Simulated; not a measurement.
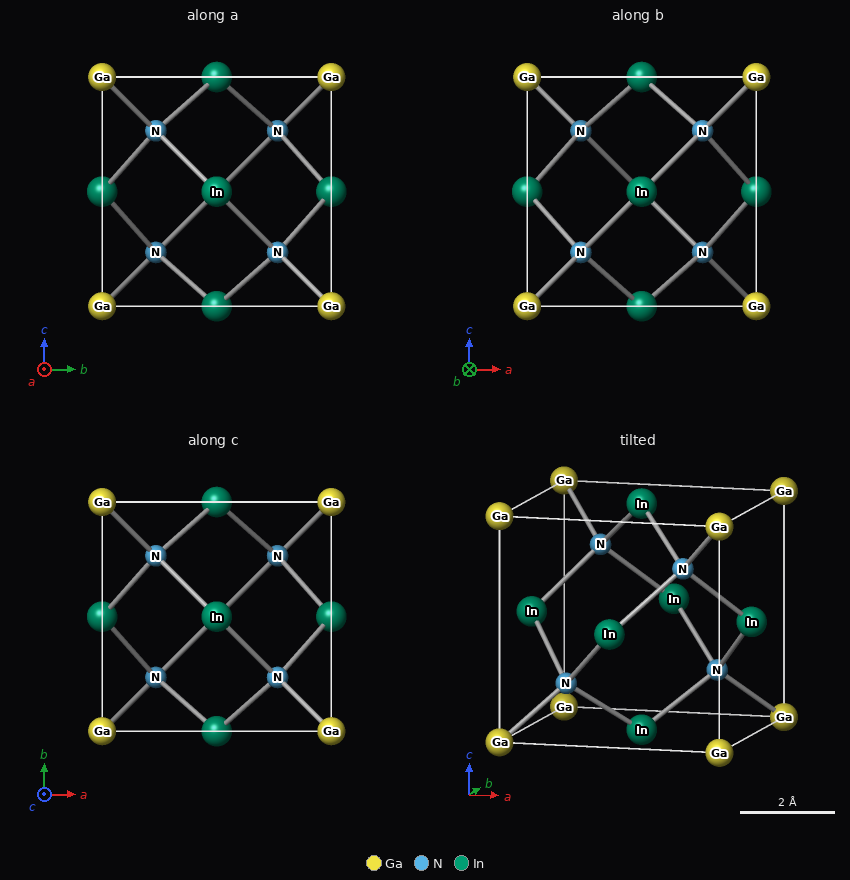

A ball-and-stick rendering, viewed along the a axis, along the b axis, along the c axis and slightly off an axis. The edges of the conventional unit cell are marked.

Lattice parameters: a = 4.9219 Å, b = 4.9219 Å, c = 4.9219 Å, α = 90.000°, β = 90.000°, γ = 90.000°.

### Transcribe the picture into a CIF with its space group and independent sites, with free fractional coordinates to two decimals.

```cif
data_structure
_symmetry_space_group_name_H-M 'P -4 3 m'
_symmetry_Int_Tables_number 215
_cell_length_a 4.9219
_cell_length_b 4.9219
_cell_length_c 4.9219
_cell_angle_alpha 90.000
_cell_angle_beta 90.000
_cell_angle_gamma 90.000
_cell_volume 119.24
loop_
_atom_site_label
_atom_site_type_symbol
_atom_site_symmetry_multiplicity
_atom_site_Wyckoff_symbol
_atom_site_fract_x
_atom_site_fract_y
_atom_site_fract_z
_atom_site_occupancy
Ga1 Ga 1 a 0.00 0.00 0.00 1
N1 N 4 e 0.23 0.23 0.23 1
In1 In 3 c 0.50 0.50 0.00 1
```

It derives from a structure type filled with these elements by a generator (whether the compound takes this form wasn't checked). The picture shows the end point of a geometry optimisation with DFT, PBE, plane waves, PAW.

Run time: the PBE relaxation behind this (8 atoms in its input) needed 33 s on 2 threads of AMD EPYC 7R13 (Zen 3), with a peak memory of 0.64 GiB. Launch command: `dft run input.yaml --threads 2 --pin off --max-ram 20275MiB --backend cpu --events-out ev --progress --plain --runs-dir out`. The host was shared, and the program was a development build.
